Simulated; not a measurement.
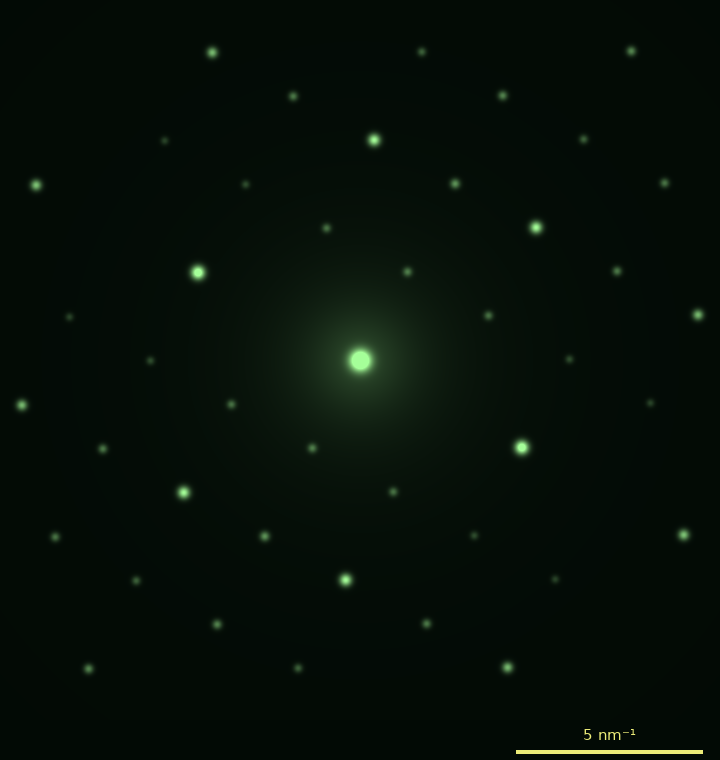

Simulated selected-area electron diffraction pattern (300 kV, kinematic approximation, thin crystal, B = 0.5 Å² for all atoms).

It belongs to ThTeO, space group P4/nmm (No. 129), a = 4.031 Å, c = 9.357 Å. Structure: coordinates from a relaxation at fixed volume with DFT PBE, spin-orbit coupling, plane waves, PAW.

Determine the zone axis from the geometry of the pattern.

The spots form a rectangular net whose two shortest vectors correspond to d = 4.03 Å and 3.70 Å, 90.0° apart. They index as 0 1 0 (itself extinct) and 1 0 -1, so the zone axis is ±[101] (or an equivalent direction of <101>).

The PBE fixed-volume relaxation with spin-orbit coupling behind this (6 atoms in its input) took 2.2 min on 8 threads (processor not recorded). The program was a development build.
